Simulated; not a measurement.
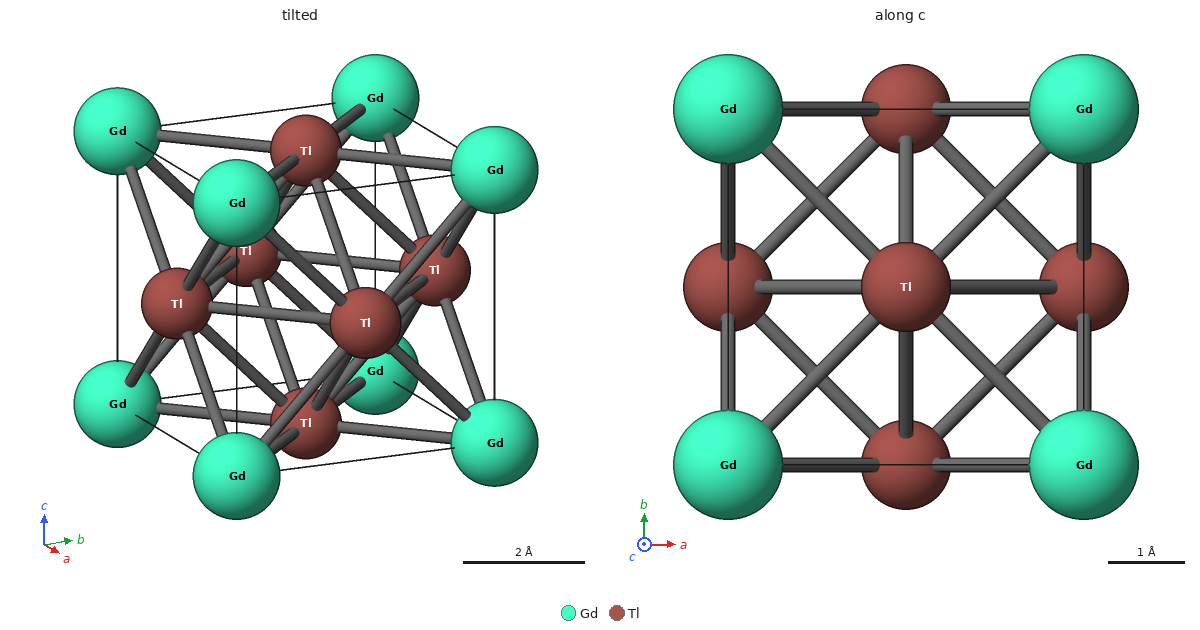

The crystal in a ball-and-stick representation, seen slightly off an axis and along the c axis. The conventional unit cell is drawn as a box. Cell: a = 4.706 Å, b = 4.706 Å, c = 4.706 Å, α = 90.00°, β = 90.00°, γ = 90.00°.

Characterise what is shown.

- Its composition is GdTl3.
- Space group Pm-3m (No. 221), lattice primitive cubic.
- The prototype is Cu₃Au (L1₂) type.
- It has 4 atoms to the cell (1 Gd, 3 Tl).
- About every Gd there are twelve Tl in a cuboctahedral arrangement at about 3.3 Å. Tl is coordinated by eight Tl and four Gd in a cuboctahedral arrangement (about 3.3 Å to Tl, 3.3 Å to Gd).
- The bonds build a three-dimensional framework.

The initial geometry was a structure type known for this compound. Earlier steps of the study may have refined or changed the cell and positions. The program was used for an electronic-structure calculation on it.

Time and hardware: the PBE single point behind this (4 atoms in its input) needed 30 s of wall time on 2 threads (processor not recorded). The program was a development build.
